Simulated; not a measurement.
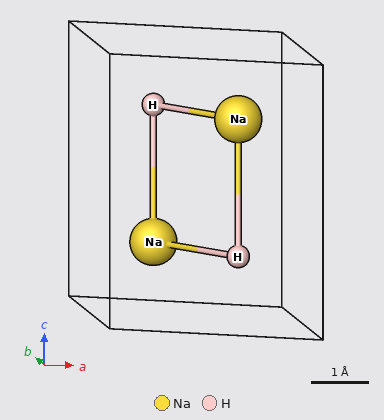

We look at a ball-and-stick model of the crystal slightly off an axis. The parallelepiped is the unit cell. Cell: a = 3.97 Å, b = 3.97 Å, c = 4.88 Å, α = 90.00°, β = 90.01°, γ = 119.96°.

Starting structure: a structure type filled with these elements by a generator (whether the compound takes this form wasn't checked). Earlier steps of the study may have refined or changed the cell and positions. It went into a calculation with the program.

### What can be read from this drawing?

Its composition is NaH. Within 0.01 Å the space group is P6_3/mmc (No. 194), primitive hexagonal. Cell content 2 Na, 2 H; Z = 2. Each Na is bonded to five H in a distorted trigonal bipyramidal arrangement at about 2.3 to 2.4 Å. H is linked to five Na in a distorted trigonal bipyramidal arrangement at about 2.3 to 2.4 Å. The bonds build a three-dimensional framework.

The calculation used DFT PBE, scalar-relativistic, plane waves, PAW, with wavefunction cutoff 420 eV, k-points about 0.23 Å⁻¹ apart, Gaussian smearing of 0.02 eV, no spin polarisation.

### Is it conducting or gapped at this level?

An insulator at this level, with a gap of 3.35 eV, indirect.

### Predict the Bader charges.

Na +0.80 e; H -0.80 e.

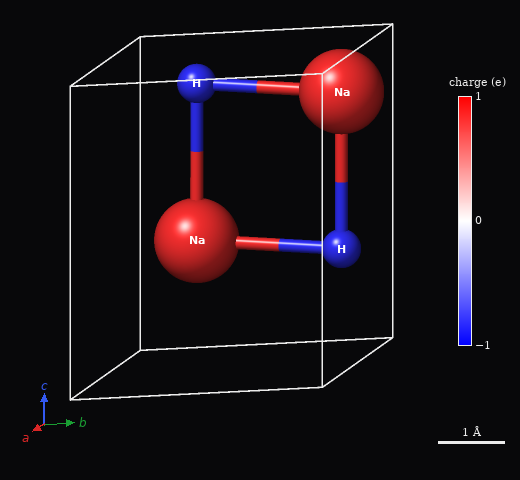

The atoms coloured by those charges. The run's cell of 4 atoms is drawn in a reduced setting, so axes and origin can differ from the first picture.

### Does this geometry sit at a stationary point of the energy?

Yes. All forces vanish to within 0.01 eV/Å. The pressure is 0.0 GPa, close to zero.

Cost: the PBE single point behind this (4 atoms in its input) took 76 s on one thread of Intel Xeon at 2.7 GHz, with a peak memory of 0.53 GiB. The command was `dft run input.yaml --threads 1 --pin off --max-ram 2560MiB --backend cpu --events-out ev --progress --plain --runs-dir out`. The host was shared, and the program was a development build.
